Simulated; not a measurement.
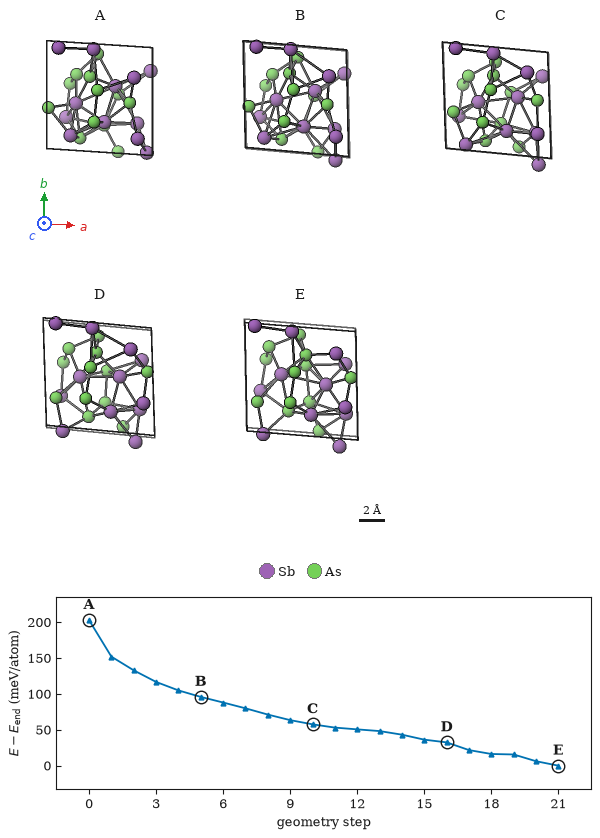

Frames of a relaxation of an amorphous cell of composition SbAs (coarse preliminary run), marked on the history of the run. Style: ball-and-stick. Shown: the cell of the calculation, reduced to other axes, along the c axis. Lengths and directions refer to the drawn axes.

Case: the quenched liquid.

Level of theory: DFT PBE+D3(BJ), scalar-relativistic, plane waves, PAW. (plane-wave cutoff 420 eV; k-point mesh 2 × 2 × 2; occupations gaussian; smearing width 0.1 eV; mesh shifted by (0.5, 0.5, 0.5); no spin polarisation; cell and atoms relaxed; force threshold 0.04 eV/Å; at most 70 steps)

Q: Describe the path.

A: The run was cut off at its time limit before the relaxation converged, so the last structure is only a point on the way. The largest moves relative to the cell, 1.61 Å, are those of Sb and As atoms. Largest moves by element: As 1.61 Å, Sb 1.60 Å. Cell: a 8.700 → 9.121 Å (+4.8 %), b 8.839 → 8.894 Å (+0.6 %), c 9.071 → 7.590 Å (−16.3 %), α 90.1° → 93.9°, β 90.3° → 89.4°, γ 93.8° → 95.8°. Volume −12.2 %. Near-neighbour distances that change, for instance: As–Sb 5.474 → 3.061 Å, As–Sb 5.210 → 3.136 Å, Sb–Sb 3.330 → 5.351 Å, As–As 5.147 → 3.278 Å. New near contacts form: As–As (3.77 → 2.54 Å), As–As (4.49 → 2.67 Å), As–Sb (5.47 → 3.06 Å). Among the angles between lasting bonds that change: Sb–As–As 115.3° → 171.4°, Sb–As–Sb 160.3° → 111.9°, Sb–Sb–As 153.0° → 108.3°. Over 21 geometry steps the energy falls by 203 meV per atom. The largest force component goes from 0.8 to 0.25 eV/Å. The pressure goes from −1.79 to 0.07 GPa. Cost: 9.3 min on 2 threads of Intel(R) Xeon(R) 6975P-C (Granite Rapids), on a shared host, peak memory 1.9 GiB. From step 0 to 5: a Sb atom moves most (0.92 Å), volume −7.8 %, energy −107 meV per atom. From step 5 to 10: an As atom moves most (0.86 Å), volume −0.4 %, energy −38.2 meV per atom. From step 10 to 16: a Sb atom moves most (0.81 Å), volume −4.2 %, energy −25.2 meV per atom. From step 16 to 21: Sb and As atoms move most (0.64 Å), volume −0.2 %, energy −32.5 meV per atom.

```
step  E − E(0), meV/atom  largest force component, eV/Å  pressure, GPa  volume, Å³/atom
   0                0.00                         0.8019          -1.79           29.003
   1              -51.02                         0.5350           0.58           27.004
   2              -70.11                         0.3759           0.31           26.873
   3              -86.28                         0.2345          -0.01           26.844
   4              -98.09                         0.1582          -0.08           26.770
   5             -107.19                         0.1545          -0.12           26.727
   6             -115.00                         0.1931          -0.03           26.631
   7             -123.07                         0.3206          -0.05           26.617
   8             -131.80                         0.1961           0.00           26.635
   9             -139.57                         0.2064           0.00           26.657
  10             -145.41                         0.1833           0.00           26.615
  11             -149.97                         0.1351          -0.04           26.587
  12             -152.45                         0.1432          -0.11           26.525
  13             -154.82                         0.1965           0.01           26.399
  14             -159.84                         0.3432           0.06           26.144
  15             -166.80                         0.2617           0.17           25.794
  16             -170.58                         0.8174           0.44           25.501
  17             -181.33                         0.3218           0.27           25.457
  18             -186.77                         0.3167           0.27           25.542
  19             -187.45                         0.4097          -0.34           25.803
  20             -196.86                         0.2105          -0.07           25.544
  21             -203.06                         0.2542           0.07           25.462
```
